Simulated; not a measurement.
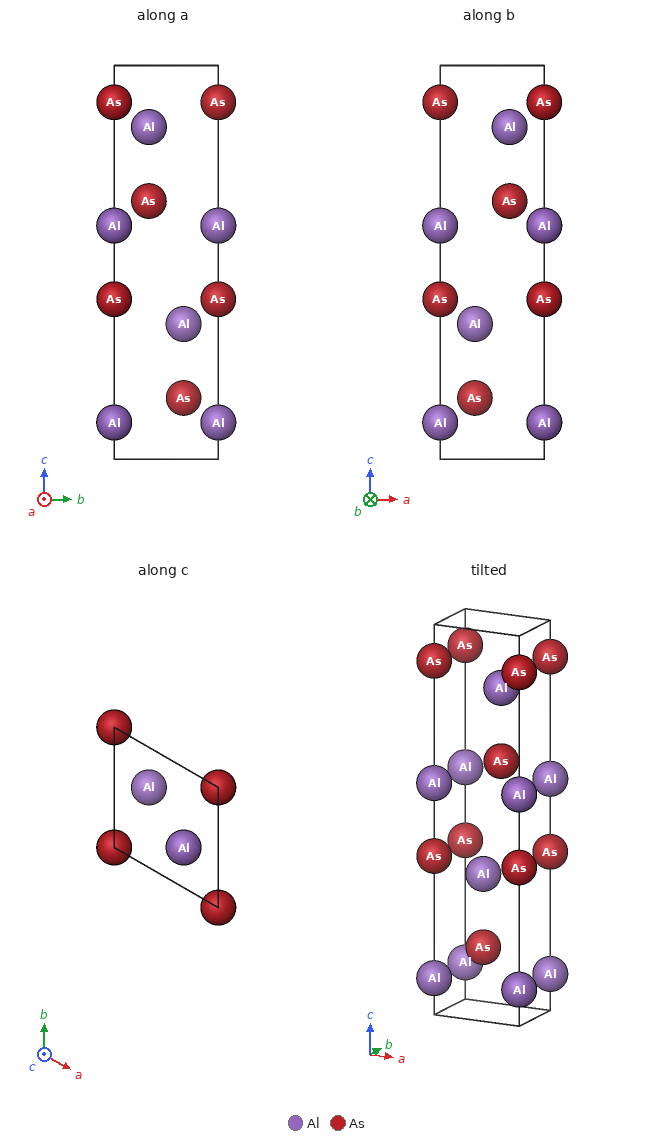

The figure gives a spheres-only picture of the atoms, viewed along the a axis, along the b axis, along the c axis and slightly off an axis. The lines enclose the conventional unit cell; boundary atoms appear with their images.

Lattice parameters: a = 4.0457 Å, b = 4.0457 Å, c = 13.2562 Å, α = 90.000°, β = 90.000°, γ = 120.000°.

Q: Transcribe the picture into a CIF with its space group and independent sites, with free fractional coordinates to two decimals.

A:
```cif
data_structure
_symmetry_space_group_name_H-M 'P 63 m c'
_symmetry_Int_Tables_number 186
_cell_length_a 4.0457
_cell_length_b 4.0457
_cell_length_c 13.2562
_cell_angle_alpha 90.000
_cell_angle_beta 90.000
_cell_angle_gamma 120.000
_cell_volume 187.90
loop_
_atom_site_label
_atom_site_type_symbol
_atom_site_symmetry_multiplicity
_atom_site_Wyckoff_symbol
_atom_site_fract_x
_atom_site_fract_y
_atom_site_fract_z
_atom_site_occupancy
Al1 Al 2 a 0.00 0.00 0.09 1
Al2 Al 2 b 0.3333 0.6667 0.34 1
As1 As 2 a 0.00 0.00 0.41 1
As2 As 2 b 0.3333 0.6667 0.16 1
```

The model was built from a structure type filled with these elements by a generator (whether the compound takes this form wasn't checked). It is drawn as it came out of a relaxation with DFT PBE, scalar-relativistic, plane waves, PAW.

Run time: the PBE cell relaxation behind this (8 atoms in its input) took 16 s of wall time on 4 threads of Arm Neoverse V1, with a peak memory of 0.63 GiB. Launch command: `dft run input.yaml --threads 4 --pin off --max-ram 8192MiB --backend cpu --events-out ev --progress --plain --runs-dir out`. The host was shared, so the time is rough. The program was a development build.
